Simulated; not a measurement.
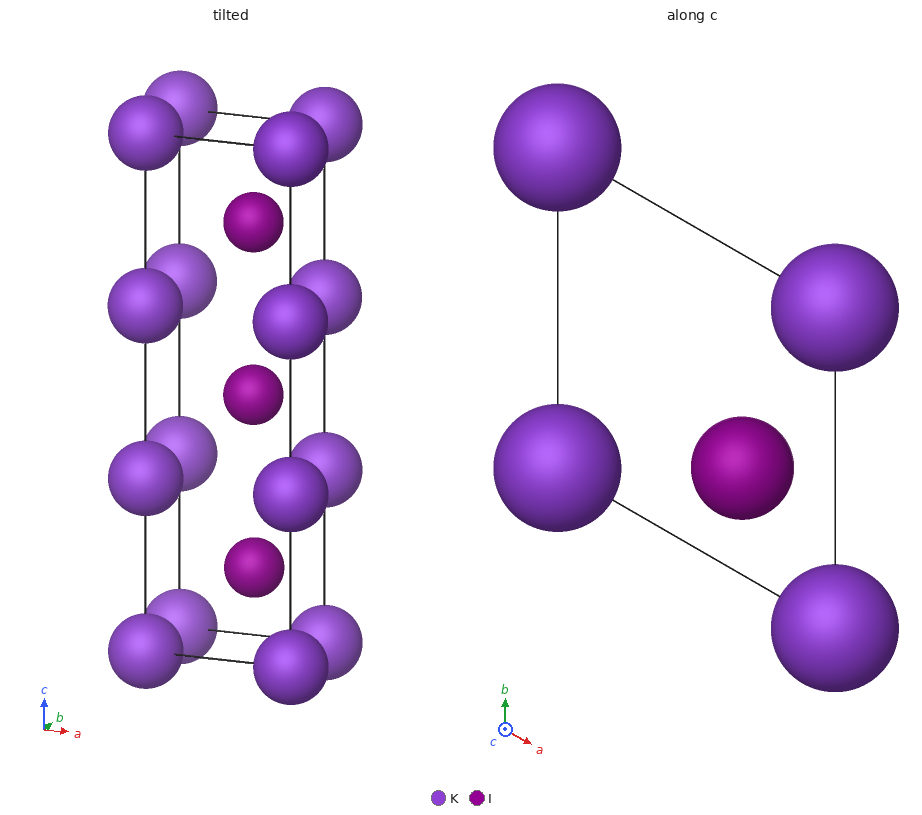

Shown here is a spheres-only view of the crystal, taken slightly off an axis and along the c axis. Lines trace the edges of the unit cell. Cell: a = 4.83 Å, b = 4.83 Å, c = 13.27 Å, α = 90.00°, β = 90.00°, γ = 120.00°.

The structure was taken from a generated cell, made by putting these elements into a known structure type (the compound may or may not exist in this form). The atoms were relaxed in a fixed cell with DFT, PAW plane waves, PBE.

Summary of the structure:

Answer. The formula is KI. Strictly the space group is P3_1 (No. 144, within 0.01 Å). It is a distorted form of a primitive hexagonal structure, space group P-6m2 (No. 187) within 0.25 Å: tungsten carbide (WC) type. In the cell are 3 K, 3 I, which makes 3 formula units. K is coordinated by six I in a trigonal prismatic arrangement at about 3.5 Å. Each I atom has six K in a trigonal prismatic arrangement at about 3.5 Å around it.

The calculation used DFT, PAW plane waves, PBE, with E_cut = 420 eV, the zone sampled with 6×6×2 points, Fermi-Dirac smearing of 0.1 eV, no spin polarisation.

Does it come out as a metal, or with a gap?

Answer. An insulator at this level, with a gap of 3.71 eV on the k-mesh.

What are the atomic charges by Bader's partition?

Answer. K +0.82 e; I -0.82 e.

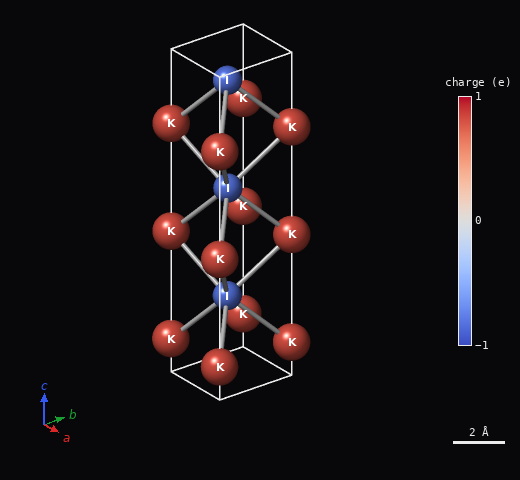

The atoms coloured by those charges. The run's cell of 6 atoms is drawn, so axes and origin can differ from the first picture.

Is this the optimised geometry for these settings?

Answer. No. The largest force is 0.01 eV/Å. The pressure is 0.5 GPa, so the cell would expand.

Run time: the run behind this (6 atoms in its input) needed 13 s on 2 threads of Intel Xeon 6975P-C (Granite Rapids), with a peak memory of 0.62 GiB. The command was `dft run input.yaml --threads 2 --pin off --max-ram 2560MiB --backend cpu --events-out ev --progress --plain --runs-dir out`. The host was shared, so the time is rough. The program was a development build.
